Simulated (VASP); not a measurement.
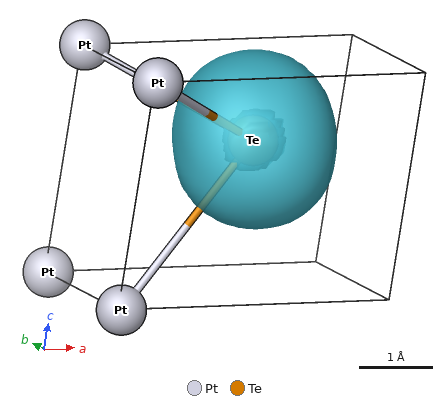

Figure. TePt. Isosurface of the ELF at 0.7 (cyan), seen slightly off an axis. Only the valence region is drawn (cores and ρ < 0.01 e/Å³ removed). Sticks mark near contacts.

Space group P1; a generated structure, not necessarily the stable one; built by placing these elements on a known structure type; changed on purpose from its base cell (atoms moved at random by about 0.05 A); computed pressure about −11 GPa in this cell.

Theory: Kohn-Sham DFT of a periodic cell, PBE, VASP PAW PBE potentials, recommended in VASP 6.6.1.

**Describe the localisation domains.**

The surface consists of one region wrapped around Te (its valence shell), counted in one cell of 2 atoms. Regions shared between cells count once. Profiles from the grid: Te–Pt (2.88 Å): the ELF is about 0.45 at the midpoint. Te–Pt (2.96 Å): the ELF is about 0.45 at the midpoint and 0.30 at its lowest between the atoms.

Run time: the PBE single point behind this (2 atoms in its input) needed 2.5 min (wall time) on one MPI rank of Intel Xeon Platinum 8259CL (Skylake/Cascade Lake). Launch command: `mpirun -np 1 vasp_std > vasp.out`. The host was shared with other jobs, which can slow a run.
